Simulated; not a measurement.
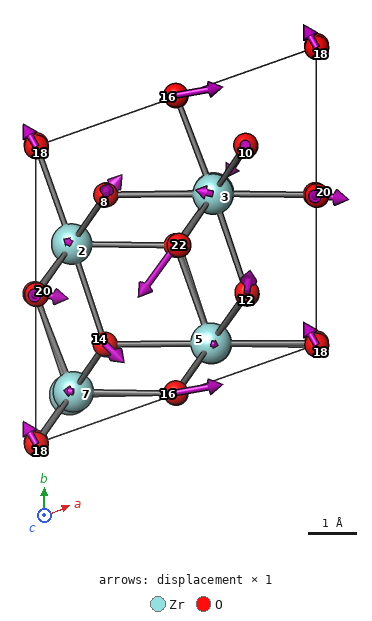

A relaxation of crystalline Zr$_{7}$O$_{16}$ (a generated structure, set up in P1) (coarse preliminary run). The starting structure is drawn; purple arrows show the displacements (the part carried along by the change of the cell is left out), at their true length.

Style: ball-and-stick. Shown: the cell of the calculation, reduced to other axes (origin shifted), along the c axis. Lengths and directions refer to the drawn axes.

Case: 1 of 8 Zr atoms taken out at random.

These are results of an electronic-structure code, DFT PBE, scalar-relativistic, plane waves, PAW, not measurements.

The input:
```yaml
crystal:
  lattice:
    - [0.0, 5.1157964025, 5.1157964025]
    - [5.1157964025, 0.0, 5.1157964025]
    - [5.1157964025, 5.1157964025, 0.0]
  atoms:
    - { symbol: Zr, position: [0.0021578087, 0.4959772212, 0.4939169979] }
    - { symbol: Zr, position: [0.9990036077, 0.5027312214, 0.9961888666] }
    - { symbol: Zr, position: [0.9989345086, 0.99495828, 0.9997996343] }
    - { symbol: Zr, position: [0.4948565867, 0.5066315141, 0.503536247] }
    - { symbol: Zr, position: [0.5000450609, 0.5021038888, 0.999165225] }
    - { symbol: Zr, position: [0.498184088, 0.0009036222, 0.5005605094] }
    - { symbol: Zr, position: [0.5000510555, 0.0013178662, 0.9907990841] }
    - { symbol: O, position: [0.1235463026, 0.1261651622, 0.1267775048] }
    - { symbol: O, position: [0.1212724814, 0.1208120062, 0.6341513875] }
    - { symbol: O, position: [0.1242678315, 0.6241845909, 0.1290257499] }
    - { symbol: O, position: [0.1240867568, 0.6275776355, 0.6224251082] }
    - { symbol: O, position: [0.6279293961, 0.1242980715, 0.1208334428] }
    - { symbol: O, position: [0.6200919781, 0.1301579431, 0.6269722503] }
    - { symbol: O, position: [0.6227651973, 0.6302844013, 0.12584849] }
    - { symbol: O, position: [0.6215990822, 0.6210502185, 0.6292373008] }
    - { symbol: O, position: [0.3753306779, 0.377884528, 0.3733915535] }
    - { symbol: O, position: [0.3752256715, 0.3765965986, 0.8725726372] }
    - { symbol: O, position: [0.3680570478, 0.875012488, 0.3808882618] }
    - { symbol: O, position: [0.372482346, 0.8754794025, 0.8771687123] }
    - { symbol: O, position: [0.8708291614, 0.3796687488, 0.3728945643] }
    - { symbol: O, position: [0.870271454, 0.3767370293, 0.8786857954] }
    - { symbol: O, position: [0.8673248632, 0.873853627, 0.3740475174] }
    - { symbol: O, position: [0.8760781445, 0.8765320799, 0.8763110296] }
  symmetry: { detect: false }
basis:
  ecutwfc: 420
kpoints:
  mp_grid: { grid: [2, 2, 2], shift: [0.5, 0.5, 0.5] }
hamiltonian:
  xc: pbe
scf:
  occupations: { method: gaussian, width: 0.1 }
  lower_state_search: "off"
output:
  forces: true
  stress: true
  eigenvalues: true
relax:
  adjacent_minimum: "off"
  f_tol: 0.04
  max_steps: 50
  cell: { stress_tol: 0.3 }
```

Launched with:
```bash
dft run input.yaml --threads 4 --pin off --max-ram 9216MiB --backend cpu --events-out ev --progress --plain --runs-dir out
```

**Atoms of which element are displaced furthest, and by how much?**

Oxygen: up to 1.46 Å, against 0.40 Å for zirconium.

**Describe the change and its energy.**

After 26 accepted moves (34 points after the start) the energy has fallen by 111 meV per atom. The largest force component goes from 0.99 to 0.031 eV/Å. The pressure goes from −1.53 to −0.02 GPa. The line search rejected the trial steps at points 3, 11, 23, 26, 29, 31 of the run, counted from 0. The SCF was repeated twice at an unchanged geometry on a basis and grid sized afresh for the cell, which shifted the energy by 8.4 meV per atom at most. The atom that moves furthest relative to the cell is O21 (1.46 Å along [−2 −2 3]). By element the largest moves are O 1.46 Å, Zr 0.40 Å. Cell: a 7.235 → 7.647 Å (+5.7 %), b 7.235 → 7.242 Å (+0.1 %), c 7.235 → 7.285 Å (+0.7 %), α 60.0° → 61.5°, β 60.0° → 61.0°, γ 60.0° → 61.3°. Volume +9.6 %. Among the contacts that change: Zr1–O21 2.274 → 3.825 Å, Zr4–O16 2.236 → 3.721 Å, Zr3–O23 2.155 → 3.432 Å, O14–O21 2.562 → 1.469 Å. Near contacts open: Zr1–O21 (2.27 → 3.83 Å), Zr3–O21 (2.26 → 2.96 Å), Zr3–O23 (2.15 → 3.43 Å), Zr4–O16 (2.24 → 3.72 Å). Bond angles that change, for instance: Zr2–O21–Zr5 110.4° → 152.7°, Zr1–O9–Zr3 112.6° → 149.7°, O9–Zr3–O12 109.1° → 73.5°. The space group stays P1 (No. 1). The run took 3.6 min on 4 threads of Intel(R) Xeon(R) Platinum 8259CL CPU @ 2.50GHz (Skylake/Cascade Lake), on a shared host, peak memory 1 GiB.

Limits of the set-up: the k-point mesh may be coarse for a cell with partly filled bands.
